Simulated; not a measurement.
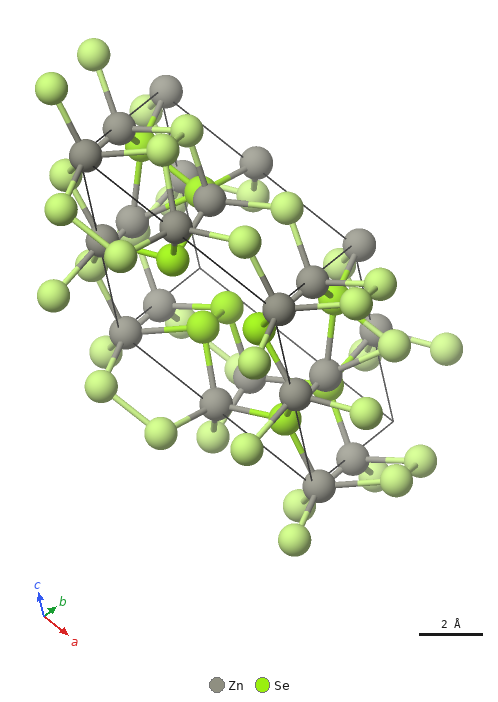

**Figure 1.** The structure as given in the input (ball-and-stick view of the reduced cell, seen slightly off an axis; neighbours outside the cell are drawn fainter).

**Run report: Zn₃Se₄, density-of-states calculation**

- system: Zn₃Se₄ (P1, 14 atoms in the cell)
- method: DFT PBE, scalar-relativistic, plane waves, PAW, no spin polarisation

The structure was built on a prototype by a generator; it need not be a known phase. It belongs to a series of runs on one base structure; here: 2 of 8 Zn atoms taken out at random, relaxed.

## Log
```
scf.n_extra_bands = 8 over 100 filled bands (N_el = 200.0): the run solves 108 bands
Engine: dft, x86_64-unknown-linux-gnu
Pseudopotentials: kind: paw
Pseudopotential: Zn, paw, valence charge 12, recommended cutoff 420 eV (normal), Zn.paw
Pseudopotential: Se, paw, valence charge 16, recommended cutoff 420 eV (normal), Se.paw
Functional definition: PBE
  parameter kappa = 0.804
  parameter beta = 0.06672455060314922
  exchange = pbe_x(kappa = kappa, mu = beta*pi^2/3)
  correlation = pbe_c(beta = beta)
Crystal: 14 atoms, lattice volume = 363.480 Å³
Basis set: ecut = 420 eV, 7133 PW (Γ), exchange–correlation on 108×108×108 points (8 copies of the dense FFT grid, shifted against one another)
Bands: 108, of which v1, the nominal top of the filled ones, is band 100 counted from 1 (99 counted from 0)
Symmetry: 1 space group operations
Space group: P1 (ITA 1), of the structure as read, at distance tolerance 7.1e-5 Å
k-points: 63 of 125 (time reversal used)
Non-local potential: Zn, projectors of the file, l = 0: 2, l = 1: 2, l = 2: 3, l = 3: 1
Non-local potential: Se, projectors of the file, l = 0: 2, l = 1: 2, l = 2: 3, l = 3: 1
PAW form: soft (Blöchl's): semilocal exchange-correlation on the pseudo side does not see the compensation charge
PAW one-centre angular grid: Zn, 590 points (default); XC on 64 Gauss nodes
PAW one-centre angular grid: Se, 590 points (default); XC on 64 Gauss nodes
Initial density: superposition of atomic densities (neutral atoms: chi_scale 0, normalization atom), corrected by the library's trained network
Initial wavefunctions: pseudopotential atomic-orbital guess
Functional: x = pbe(κ = 0.804, μ = 0.2195149727645171), c = pbe(β = 0.06672455060314922)
SCF iter   1: F=—  HF=-63674.097103 eV  |F-HF|=—  |Δ(HF+E_count)|=         —  Δρ=1.75e-3  dr2=1.97e-2  ethr=1.77e-3  ⟨swp⟩=6.0  Hψ=27705  notcnv=0
preconditioner: auto → Resta (q_TF=auto, 2.470 Å⁻¹)  ε∞=6.9  [insulator: Δε(μ)=1.298 eV  Ē_g=8.802 eV  σ=0.020 eV  W_gap=1.00  n_scr=96 (ndim 8)  ℏωp=21.3 eV  f_vac=0.170  D(μ)=0.00/eV (n_scr^D=0)  ε∞_Penn≈6.9]
SCF iter   2: F=—  HF=-63674.094011 eV  |F-HF|=—  |Δ(HF+E_count)|=   3.09e-3  Δρ=9.04e-4  dr2=5.45e-3  ethr=9.86e-6  ⟨swp⟩=2.0  Hψ=10661  notcnv=0  defer=165
SCF iter   3: F=—  HF=-63674.093709 eV  |F-HF|=—  |Δ(HF+E_count)|=   3.02e-4  Δρ=4.89e-4  dr2=9.60e-4  ethr=2.72e-6  ⟨swp⟩=2.0  Hψ=11388  notcnv=0  defer=165
SCF iter   4: F=—  HF=-63674.093342 eV  |F-HF|=—  |Δ(HF+E_count)|=   3.67e-4  Δρ=1.83e-4  dr2=1.93e-4  ethr=4.80e-7  ⟨swp⟩=2.0  Hψ=11049  notcnv=0  defer=165
SCF iter   5: F=—  HF=-63674.093383 eV  |F-HF|=—  |Δ(HF+E_count)|=   4.03e-5  Δρ=9.47e-5  dr2=5.05e-5  ethr=9.66e-8  ⟨swp⟩=2.0  Hψ=11049  notcnv=0  defer=165
SCF iter   6: F=—  HF=-63674.093331 eV  |F-HF|=—  |Δ(HF+E_count)|=   5.12e-5  Δρ=3.76e-5  dr2=8.73e-6  ethr=2.53e-8  ⟨swp⟩=2.0  Hψ=11049  notcnv=0  defer=165
SCF iter   7: F=—  HF=-63674.093337 eV  |F-HF|=—  |Δ(HF+E_count)|=   5.66e-6  Δρ=1.35e-5  dr2=1.13e-6  ethr=4.36e-9  ⟨swp⟩=2.0  Hψ=11049  notcnv=0  defer=165
SCF iter   8: F=—  HF=-63674.093338 eV  |F-HF|=—  |Δ(HF+E_count)|=   1.25e-6  Δρ=9.80e-6  dr2=2.98e-7  ethr=5.67e-10  ⟨swp⟩=2.0  Hψ=12939  notcnv=0  defer=165
SCF iter   9: F=—  HF=-63674.093338 eV  |F-HF|=—  |Δ(HF+E_count)|=   8.73e-9  Δρ=5.85e-6  dr2=1.07e-7  ethr=5.00e-11  ⟨swp⟩=13.0  Hψ=61019  notcnv=0
SCF iter  10: F=-63674.093338 eV  HF=-63674.093338 eV  |F-HF|=1.85e-8  |Δ(HF+E_count)|=   3.90e-8  Δρ=1.64e-6  dr2=1.87e-8  ethr=5.00e-11  ⟨swp⟩=9.5  Hψ=48729  notcnv=0
SCF 1 converged in 10 iterations: F = -63674.093338 eV  dr2 = 1.87e-8
  greatest PAW one-centre occupation: 1.000 electrons in one spin orbital (limit 2), on the Se atom at site 6 (counted from 0), in its partial waves of l = 2
```

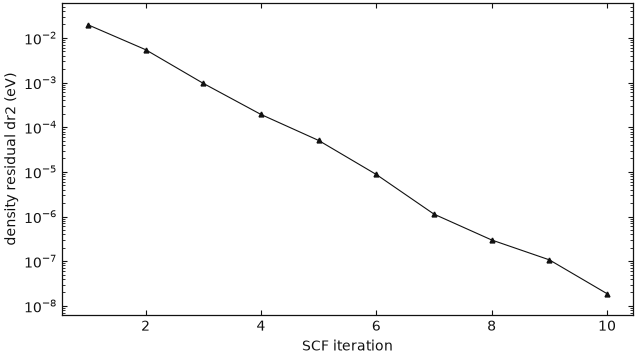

**Figure 2.** Convergence of the self-consistent field: density residual dr2 against the SCF iteration. The residual falls at every step.

```
SCF converged after 10 iterations
Free energy (F): -63674.093338 eV
Harris-Foulkes:  -63674.093338 eV  (|F-HF|=1.85e-8)
Internal energy: -63674.093338 eV  (E = F + TS)
E sigma→0 (E₀):  -63674.093338 eV
Fermi energy:    6.167555 eV
--- Per-component energies (eV) ---
  E_band       = -3337.840316
  E_kinetic    = 1727.463573
  E_local      = -34109.427658  (includes V_loc(G=0)·N_el)
  E_nonlocal   = -1077.714368
  E_hartree    = 15924.146204
  E_xc         = -1652.018272
  E_vxc        = -1090.480744  (∫ρ·V_xc dr)
  E_paw        = -26261.054232  (= ΣΔE_a)
  E_vpaw       = -635.965045  (= ΣTr[D̂ρ^β])
  E_aug_tail   = -0.006861  (compensation charges beyond the density's cutoff)
  E_ewald      = -18225.481724
  E_smearing   = -0.000000  (= −TS)
  E_closure    = 0.000000  (closes the sum)
  Σ components = -63674.093338   (vs F -63674.093338, Δ=0.00e0)
--- Forces (eV/Å), atoms counted from 1 ---
  atom   1  Zn     0.02650708    -0.03755556     0.00263265
  atom   2  Zn    -0.01310235    -0.01151650    -0.00064283
  atom   3  Zn     0.01678979    -0.03009832    -0.03348063
  atom   4  Zn     0.00505011     0.02211106     0.00214000
  atom   5  Zn     0.01765538    -0.03138027     0.02473657
  atom   6  Zn    -0.03568961    -0.02421945     0.00748632
  atom   7  Se    -0.00011378     0.04743715    -0.02414117
  atom   8  Se    -0.02739499     0.01659250     0.02706276
  atom   9  Se     0.00052384     0.00855753     0.02326606
  atom  10  Se     0.03795292     0.00497552    -0.04312296
  atom  11  Se     0.03648616     0.01265465    -0.03104033
  atom  12  Se     0.03214032     0.00158919     0.04757617
  atom  13  Se    -0.03361645     0.03880972     0.03984382
  atom  14  Se    -0.06318952    -0.01792608    -0.04231709
  max |Σ_I F_I| component: 3.11e-5 eV/Å
--- Stress (GPa, compression-positive) ---
       -0.076563      -0.038902       0.216588
       -0.038902       0.007260      -0.070321
        0.216588      -0.070321      -0.066861
  P = ⅓ Tr σ = -0.0454 GPa (-0.454 kbar)
--- Band table (eV; the first three rows and the last of 63) ---
  k-point 0: bands = ["-42.3801", "-42.3175", "-42.3002", "-42.2796", "-42.2785", "-42.2564", "-42.0870", "-42.0867", "-42.0720", "-42.0719", "-41.9590", "-41.8915", "-41.8766", "-41.8569", "-41.8564", "-41.8368", "-41.6703", "-41.6681", "-41.6668", "-41.6645", "-41.3713", "-41.3673", "-41.3650", "-41.3610", "-41.3492", "-41.3447", "-41.3409", "-41.3367", "-41.3366", "-41.3320", "-40.8529", "-40.8511", "-40.8346", "-40.8337", "-40.8316", "-40.8176", "-40.8146", "-40.8142", "-40.7981", "-40.7945", "-8.6563", "-8.1260", "-7.0713", "-6.7310", "-6.3904", "-6.3064", "-6.0663", "-5.7627", "-1.1292", "-1.0826", "-1.0595", "-1.0316", "-0.9936", "-0.8226", "-0.8104", "-0.8082", "-0.7908", "-0.7783", "-0.7435", "-0.7349", "-0.7207", "-0.7143", "-0.6791", "-0.6564", "-0.6433", "-0.6289", "-0.5982", "-0.5862", "-0.5801", "-0.5665", "-0.5352", "-0.5199", "-0.4927", "-0.3532", "-0.3463", "-0.3456", "-0.3175", "-0.3055", "0.4472", "0.5734", "0.6643", "0.7066", "1.1728", "1.4497", "2.0427", "2.1355", "3.3120", "3.4859", "3.5269", "3.8713", "3.9558", "3.9931", "4.1961", "4.9068", "4.9290", "5.0198", "5.0826", "5.2104", "5.2701", "5.4638", "7.1457", "7.1838", "7.5509", "8.3743", "8.5305", "8.5684", "8.5961", "9.1829"]
  k-point 1: bands = ["-42.3801", "-42.3175", "-42.3002", "-42.2796", "-42.2785", "-42.2564", "-42.0870", "-42.0867", "-42.0720", "-42.0719", "-41.9590", "-41.8915", "-41.8766", "-41.8569", "-41.8564", "-41.8368", "-41.6703", "-41.6681", "-41.6668", "-41.6645", "-41.3713", "-41.3673", "-41.3650", "-41.3610", "-41.3492", "-41.3447", "-41.3409", "-41.3367", "-41.3366", "-41.3320", "-40.8529", "-40.8511", "-40.8346", "-40.8337", "-40.8316", "-40.8176", "-40.8146", "-40.8142", "-40.7981", "-40.7945", "-8.6413", "-8.1381", "-7.0451", "-6.7621", "-6.4074", "-6.2878", "-6.0894", "-5.7613", "-1.1316", "-1.0921", "-1.0427", "-1.0326", "-0.9913", "-0.8319", "-0.8116", "-0.8089", "-0.7957", "-0.7869", "-0.7503", "-0.7450", "-0.7314", "-0.7015", "-0.6789", "-0.6730", "-0.6388", "-0.6304", "-0.6099", "-0.5909", "-0.5786", "-0.5610", "-0.5347", "-0.5193", "-0.4993", "-0.3894", "-0.3566", "-0.3483", "-0.3236", "-0.3165", "0.5367", "0.6191", "0.7002", "0.9385", "1.3357", "1.6685", "1.9941", "2.1362", "3.1367", "3.4314", "3.4708", "3.8250", "3.8384", "4.0204", "4.1235", "4.5279", "4.5351", "4.9168", "4.9471", "4.9998", "5.1995", "5.5319", "7.2050", "7.2180", "7.8869", "8.5371", "8.8235", "8.8389", "8.9179", "9.3540"]
  k-point 2: bands = ["-42.3801", "-42.3175", "-42.3002", "-42.2796", "-42.2785", "-42.2564", "-42.0870", "-42.0867", "-42.0720", "-42.0719", "-41.9590", "-41.8915", "-41.8766", "-41.8569", "-41.8564", "-41.8368", "-41.6703", "-41.6681", "-41.6668", "-41.6645", "-41.3713", "-41.3673", "-41.3650", "-41.3610", "-41.3492", "-41.3447", "-41.3409", "-41.3367", "-41.3366", "-41.3320", "-40.8529", "-40.8511", "-40.8346", "-40.8337", "-40.8316", "-40.8176", "-40.8146", "-40.8142", "-40.7981", "-40.7945", "-8.6154", "-8.1591", "-6.9791", "-6.8394", "-6.4314", "-6.2420", "-6.1427", "-5.7590", "-1.1401", "-1.0948", "-1.0354", "-1.0255", "-0.9870", "-0.8698", "-0.8219", "-0.7991", "-0.7962", "-0.7750", "-0.7576", "-0.7491", "-0.7303", "-0.7109", "-0.6917", "-0.6906", "-0.6321", "-0.6285", "-0.6212", "-0.6122", "-0.5915", "-0.5613", "-0.5298", "-0.5190", "-0.5028", "-0.4190", "-0.3689", "-0.3535", "-0.3263", "-0.3195", "0.6331", "0.7130", "0.8449", "1.3035", "1.6215", "1.7833", "2.1662", "2.3747", "2.8486", "3.2893", "3.3255", "3.4350", "3.7264", "3.7872", "3.9466", "4.0837", "4.2614", "4.6579", "4.7360", "4.8566", "5.1374", "5.5340", "7.2577", "7.2835", "8.2505", "8.6968", "9.1875", "9.3746", "9.4950", "9.5223"]
  k-point 62: bands = ["-42.3801", "-42.3175", "-42.3002", "-42.2796", "-42.2785", "-42.2564", "-42.0870", "-42.0867", "-42.0720", "-42.0719", "-41.9590", "-41.8915", "-41.8766", "-41.8569", "-41.8564", "-41.8368", "-41.6703", "-41.6681", "-41.6668", "-41.6645", "-41.3713", "-41.3673", "-41.3650", "-41.3610", "-41.3492", "-41.3447", "-41.3409", "-41.3367", "-41.3366", "-41.3320", "-40.8529", "-40.8511", "-40.8346", "-40.8337", "-40.8316", "-40.8176", "-40.8146", "-40.8142", "-40.7981", "-40.7945", "-8.6081", "-8.1593", "-6.9701", "-6.8551", "-6.4283", "-6.2604", "-6.1386", "-5.7648", "-1.1365", "-1.0976", "-1.0383", "-1.0232", "-0.9873", "-0.8698", "-0.8243", "-0.7977", "-0.7901", "-0.7689", "-0.7581", "-0.7493", "-0.7418", "-0.6995", "-0.6930", "-0.6769", "-0.6576", "-0.6378", "-0.6323", "-0.6029", "-0.5854", "-0.5659", "-0.5465", "-0.5419", "-0.4997", "-0.4300", "-0.3634", "-0.3516", "-0.3371", "-0.3060", "0.6160", "0.7509", "1.0624", "1.3545", "1.6607", "1.9692", "2.2550", "2.5158", "2.7338", "3.0245", "3.2567", "3.3489", "3.6217", "3.7443", "3.9488", "4.1215", "4.2648", "4.5062", "4.6473", "4.7470", "4.9906", "5.2430", "7.1262", "7.3796", "8.6382", "8.9743", "9.3321", "9.4089", "9.6925", "9.7783"]
--- Löwdin populations: 14 sites ---
  site symbol       q [e]
     0     Zn     10.8102
     1     Zn     10.8042
     2     Zn     10.8105
     3     Zn     10.7910
     4     Zn     10.8110
     5     Zn     10.8112
     6     Se     16.5281
     7     Se     17.0062
     8     Se     16.5286
     9     Se     16.4556
    10     Se     17.0065
    11     Se     16.9299
    12     Se     16.4564
    13     Se     16.9262
  spilling = 0.006622 (of n_electrons = 200.000000)
```

## File populations.tsv
```
# site	symbol	l	j	q
# orbitals = lowdin
# n_electrons = 200.000000
# spilling = 0.006622
0	Zn	0_4S	-	0.830523
0	Zn	2_3D	-	9.979630
1	Zn	0_4S	-	0.825452
1	Zn	2_3D	-	9.978764
2	Zn	0_4S	-	0.830749
2	Zn	2_3D	-	9.979790
3	Zn	0_4S	-	0.812929
3	Zn	2_3D	-	9.978082
4	Zn	0_4S	-	0.831125
4	Zn	2_3D	-	9.979858
5	Zn	0_4S	-	0.831434
5	Zn	2_3D	-	9.979769
6	Se	0_4S	-	1.907255
6	Se	1_4P	-	4.621018
6	Se	2_3D	-	9.999844
7	Se	0_4S	-	1.902193
7	Se	1_4P	-	5.104111
7	Se	2_3D	-	9.999902
8	Se	0_4S	-	1.907977
8	Se	1_4P	-	4.620813
8	Se	2_3D	-	9.999844
9	Se	0_4S	-	1.907374
9	Se	1_4P	-	4.548350
9	Se	2_3D	-	9.999835
10	Se	0_4S	-	1.902184
10	Se	1_4P	-	5.104454
10	Se	2_3D	-	9.999902
11	Se	0_4S	-	1.916098
11	Se	1_4P	-	5.013863
11	Se	2_3D	-	9.999893
12	Se	0_4S	-	1.906764
12	Se	1_4P	-	4.549849
12	Se	2_3D	-	9.999835
13	Se	0_4S	-	1.916096
13	Se	1_4P	-	5.010226
13	Se	2_3D	-	9.999893
```

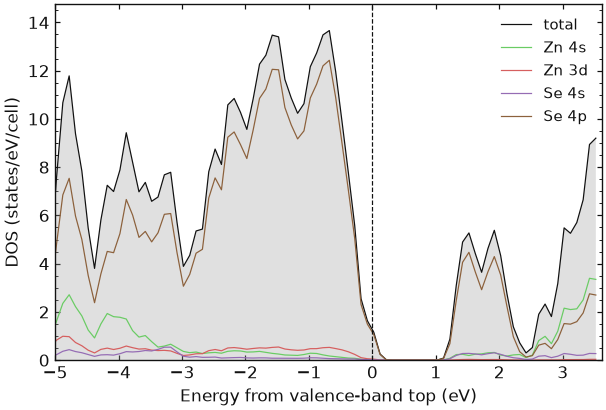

**Figure 3.** Density of states (projected on Löwdin-orthogonalised atomic shells), with energies from the valence-band top. There is a gap of 1.24 eV on the k-point mesh.

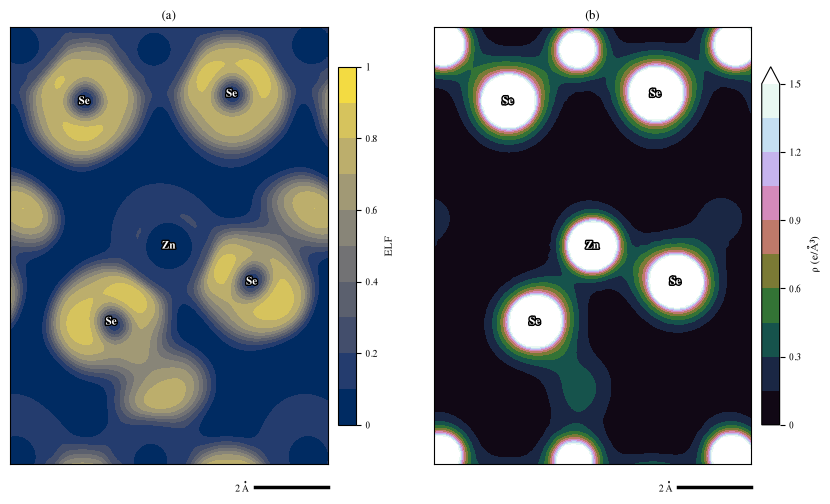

**Figure 4.** (a) electron localisation function; (b) valence pseudo-density on the (110) plane of the conventional cell. Zn–Se (2.50 Å): ρ is about 0.44 e/Å³ halfway; the ELF is about 0.60 at the midpoint. The density dies away to nearly zero in the voids. Core electrons are frozen (PAW), so the fields are smoothed inside the atomic spheres.

The run was set up as follows.

## Input
```yaml
crystal:
  lattice:
    - [0.030703, 5.708107, -5.631358]
    - [-5.61158, -0.016566, -5.617222]
    - [-5.628066, 5.710456, 0.033051]
  atoms:
    - { symbol: Zn, position: [0.4581238337, 0.9836618727, 0.5411973274] }
    - { symbol: Zn, position: [0.0126897619, 0.9850774207, 0.5121296917] }
    - { symbol: Zn, position: [0.4595201806, 0.5170484283, 0.5400815625] }
    - { symbol: Zn, position: [0.4621536805, 0.0369700007, 0.9642521672] }
    - { symbol: Zn, position: [0.0380126422, 0.9837047395, 0.9598761883] }
    - { symbol: Zn, position: [0.0398399674, 0.5174806648, 0.9581492942] }
    - { symbol: Se, position: [0.6611213552, 0.9905204402, 0.1639527641] }
    - { symbol: Se, position: [0.0976767125, 0.1394287622, 0.1232245039] }
    - { symbol: Se, position: [0.6630397312, 0.682819358, 0.1628626024] }
    - { symbol: Se, position: [0.2391037442, 0.6095699545, 0.0420388994] }
    - { symbol: Se, position: [0.6226576009, 0.1386395012, 0.6001145311] }
    - { symbol: Se, position: [0.0995768364, 0.1738190113, 0.6010385024] }
    - { symbol: Se, position: [0.5406667715, 0.6102442163, 0.7404403864] }
    - { symbol: Se, position: [0.1013918794, 0.6214333222, 0.5995284363] }
basis:
  ecutwfc: 420
kpoints:
  mp_grid: { grid: [5, 5, 5] }
hamiltonian:
  xc: pbe
scf:
  occupations: { method: gaussian, width: 0.02 }
  n_extra_bands: 8
output:
  forces: true
  stress: true
  eigenvalues: true
  populations: true
  dos:
    method: { smearing: { sigma: 0.1, scheme: gaussian } }
    projected: true
    de: 0.02
  write_density: true
  write_potential: true
  elf: true
  volumetric_format: npy
```

Launched with:
```bash
dft run input.yaml --threads 4 --pin off --max-ram 9216MiB --backend cpu --events-out ev --progress --plain --runs-dir out
```

## Key numbers

- outcome: converged
- space group (tolerance 0.01 Å): P1 (1)
- electrons treated: 200
- free energy: −63674.0933 eV
- Fermi energy: 6.168 eV
- gap on the k-point mesh: 1.24 eV
- pressure: −0.05 GPa
- largest force (length of the vector): 0.078 eV/Å
- hardware: 4 threads of Intel Xeon (Sapphire Rapids), 32 GiB of memory available, shared host
- wall time: 90 s (CPU time 5.9 min)
- peak memory: 2.2 GiB
